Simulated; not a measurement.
# ZrO2: single-point calculation

The run: single-point calculation of ZrO2 (Fm-3m, 3 atoms in the cell). Method and program: DFT, PBE, plane waves, PAW.

The structure was built on a prototype by a generator. The geometry comes from this level: r2SCAN.

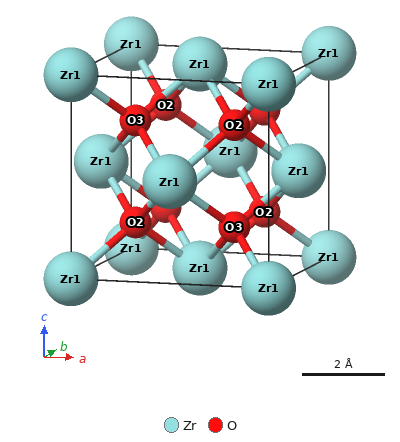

*The structure (ball-and-stick view of the cell 4 times as large as that of the calculation, set on its symmetry axes, seen slightly off an axis; atoms are numbered from 1 in the order of the input).*

Near neighbours in the crystal (not all of them lie inside the picture): Zr has 8 O at 2.20 Å; O has 4 Zr at 2.20 Å.

**Input**
```yaml
crystal:
  lattice:
    - [0.0, 2.5447135875, 2.5447135875]
    - [2.5447135875, 0.0, 2.5447135875]
    - [2.5447135875, 2.5447135875, 0.0]
  atoms:
    - { symbol: Zr, position: [0.0, 0.0, 0.0] }
    - { symbol: O, position: [0.25, 0.25, 0.25] }
    - { symbol: O, position: [0.75, 0.75, 0.75] }
kpoints:
  mp_grid: { grid: [6, 6, 6] }
hamiltonian:
  xc: pbe
scf:
  occupations: { method: fixed }
  n_extra_bands: 4
  mixing: { beta: -0.3 }
  max_iter: 56
output:
  forces: true
  stress: true
  eigenvalues: true
```

Launched with:
```bash
dft run input.yaml --threads 4 --pin off --max-ram 3686MiB --backend cpu --events-out ev --progress --plain --runs-dir out
```

**The program's output**
```
Error: invalid value for `scf.mixing.beta`: must be finite and in (0, 1]; got -0.3
```

**Outcome**

| quantity | value |
| --- | --- |
| outcome | refused by the program |
| space group (tolerance 0.01 Å) | Fm-3m (225) |
| hardware | 4 CPU threads, shared host |

**Diagnosis**

Some settings of this run were drawn to be unusual or wrong. The program refused the input: “invalid value for `scf.mixing.beta`: must be finite and in (0, 1]; got -0.3”

The run behind this (3 atoms in its input) lasted 0.02 s of wall time on 4 threads (processor not recorded). The program was a development build.
